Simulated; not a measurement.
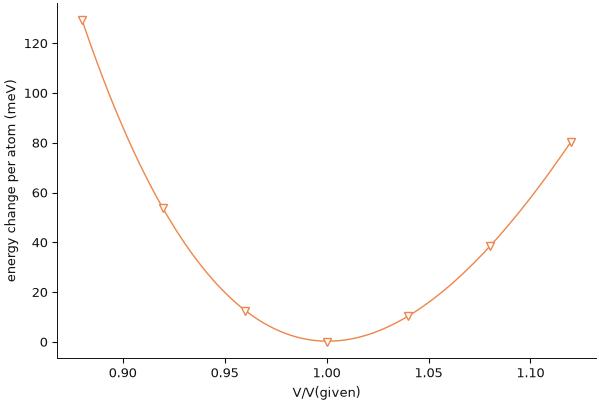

The picture above shows the energy change per atom against V/V(given) for Co, space group Fm-3m (No. 225).

Structure:
```
CELL_PARAMETERS angstrom
0.00000 1.77246 1.77246
1.77246 0.00000 1.77246
1.77246 1.77246 0.00000
ATOMIC_POSITIONS crystal
Co 0.00000 0.00000 0.00000
```

How it was computed, with an electronic-structure code: plane-wave DFT, scalar-relativistic PAW made under PBE with cores redone for the functional, no dispersion; the given relaxed cell is scaled uniformly, energy at zero smearing counts from the unscaled cell, pressure at the given Fermi-Dirac smearing is positive in compression. Level: revPBE, spin-polarised. The state reached is ferromagnetic.

- wave cutoff: 420 eV
- smearing width: 0.05 eV
- k mesh: 17×17×17

V(given) is 11.14 Å³/atom.

From this curve and the settings, what does the calculation give for the pressure and largest site moment at the same points?

The pressure falls from 33.90 GPa at V/V(given) 0.88 to −16.94 GPa at 1.12, and changes sign near 1.00. The largest site moment rises from 1.62 μB at V/V(given) 0.88 to 1.84 μB at 1.12.

```csv
V/V(given),pressure (GPa),largest site moment (μB)
0.88,33.90,1.62
0.92,20.69,1.70
0.96,9.32,1.74
1.00,0.12,1.76
1.04,-7.10,1.78
1.08,-12.68,1.81
1.12,-16.94,1.84
```

Caveats: search for a lower magnetic state is off.

Cost: 7 timed runs behind this (revPBE equation of state) took 3.2 to 4.6 s of wall time each (median 3.6 s), on 2 threads (processor not recorded). The program was a development build.
